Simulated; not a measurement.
CaS

Input

```
crystal:
  lattice:
    - [3.6020325734, 0.0, 0.0]
    - [0.0, 3.6020325734, 0.0]
    - [0.0, 0.0, 3.4768654184]
  atoms:
    - { symbol: Ca, position: [0.0, 0.0, 0.0] }
    - { symbol: S, position: [0.5, 0.5, 0.5] }
kpoints:
  mp_grid: { grid: [8, 8, 8] }
  band_path:
    path: [[0.0, 0.0, 0.0], [0.0, 0.5, 0.0], [0.5, 0.5, 0.0], [0.5, 0.5, 0.5]]
    npoints: 1
hamiltonian:
  xc: pbe
scf:
  occupations: { method: fermi_dirac, width: 0.02 }
  n_extra_bands: 4
output:
  forces: true
  stress: true
  eigenvalues: true
  write_density: true
  write_potential: true
  elf: true
  volumetric_format: npy
```

Command:

```sh
dft run input.yaml --threads 4 --pin off --max-ram 3686MiB --backend cpu --events-out ev --progress --plain --runs-dir out
```

Below, planes, directions and counts refer to the conventional cell (a = 3.60 Å, b = 3.60 Å, c = 3.48 Å, α = 90.00°, β = 90.00°, γ = 90.00°).

Space group P4/mmm; started from the CsCl prototype, which need not be the ambient phase; changed on purpose from its base cell (biaxial xy strain +3.6%); computed pressure about −3 GPa in this cell.

These are results of DFT, PBE, plane waves, PAW, not measurements.

What will maps of the valence pseudo-density and electron localisation function show?

Ca–S (3.08 Å): ρ at the midpoint is about 0.14 e/Å³, with its minimum of 0.12 e/Å³ about 1.4 Å from Ca; the ELF peaks at about 0.85 in the valence shell of S, 0.8 Å from its nucleus, and drops to about 0.05 between the two atoms; a closed-shell, largely ionic contact.

Does the calculation make it a metal, or give it a gap?

It is gapped, with a Kohn–Sham gap of 1.1 eV on the k-point mesh, an upper bound to the gap of this method.

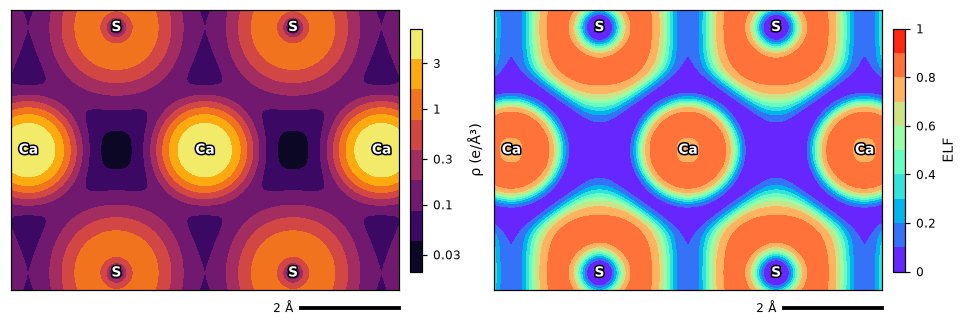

Computed valence pseudo-density and electron localisation function on the (011) plane of the conventional cell, in this order. 

In a PAW calculation such maps are meaningful between the atoms, not at the nuclei.

Cost: the PBE single point behind this (2 atoms in its input) took 1 s of wall time on 4 threads of Arm Neoverse V1. The host was shared, so the time is rough. The program was a development build.
